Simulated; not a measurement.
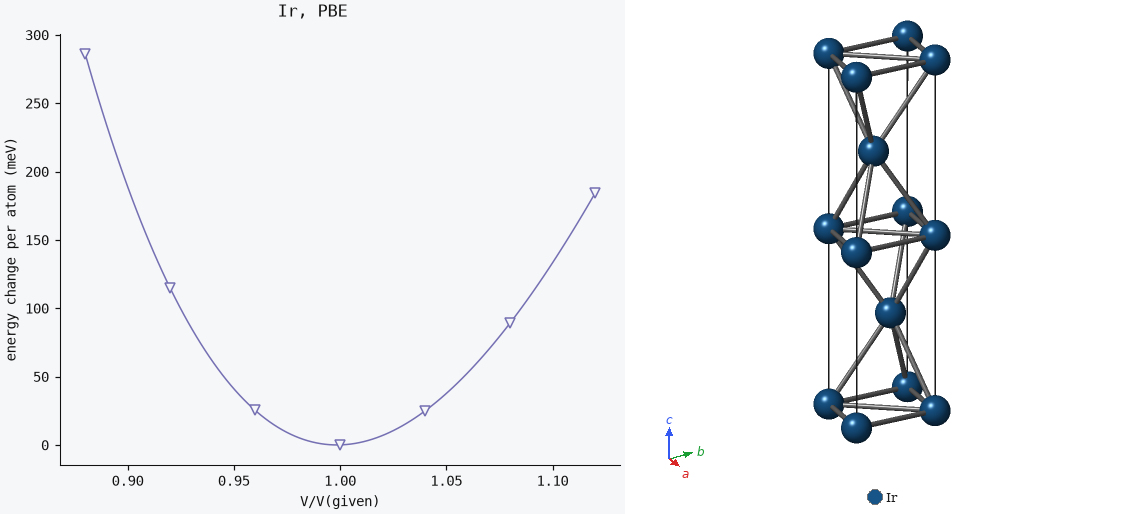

The figure shows the energy change per atom against V/V(given) for Ir, space group P6_3/mmc (No. 194). The conventional cell is drawn beside the plot.

Structure:
```
Ir
1.0
     2.73946    0.00000    0.00000
    -1.36973    2.37244    0.00000
     0.00000    0.00000    8.94956
Ir
4
Direct
  0.00000 0.00000 0.00000
  0.00000 0.00000 0.50000
  0.33333 0.66667 0.25000
  0.66667 0.33333 0.75000
```

How it was computed, with an electronic-structure code: plane-wave DFT, scalar-relativistic PAW made under PBE with cores redone for the functional, no dispersion; the given relaxed cell is scaled uniformly, energy at zero smearing counts from the unscaled cell, pressure at the given Fermi-Dirac smearing is positive in compression. Level: PBE, no spin polarisation.

```tsv
setting	value
wave cutoff	420 eV
smearing width	0.1 eV
k mesh	15×15×4
```

V(given) is 14.54 Å³/atom.

This calculation gives: equilibrium volume 14.52 Å³/atom and bulk modulus 347 GPa.

Now the level changes from PBE to r2SCAN, each curve being scaled from that level's own relaxed cell. The second calculation uses wave cutoff 500 eV. Predict the effect.

The equilibrium volume falls from 14.52 to 14.22 Å³/atom (−2.1 %) and the bulk modulus rises from 347 to 376 GPa (+8.4 %).

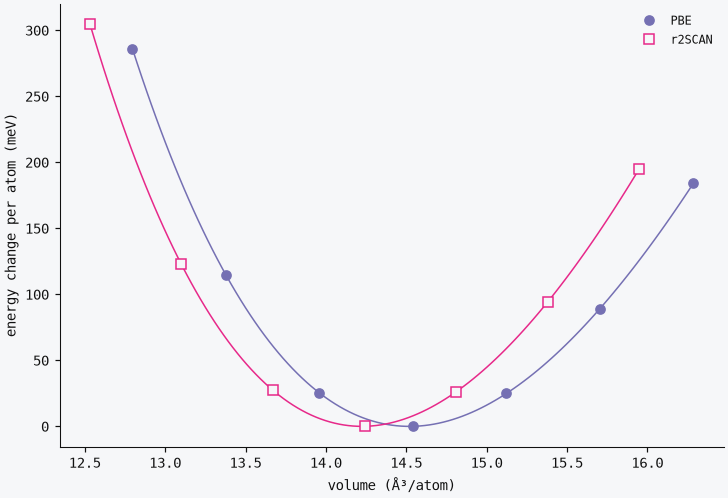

The two results together.

V0 and the bulk modulus come from third-order Birch–Murnaghan fits.

Wall time of the runs with 4 atoms in the input: PBE equation of state (7 runs), 9.1 to 15 s each; r2SCAN equation of state (7 runs), 18 to 33 s each. They ran on one thread of Intel Xeon Platinum 8259CL (Skylake/Cascade Lake). Launch command: `dft run input.yaml --threads 1 --pin off --max-ram 3584MiB --backend cpu --events-out ev --progress --plain --runs-dir out`. This isn't a like-for-like benchmark. The hosts were shared with other jobs. The program was a development build.
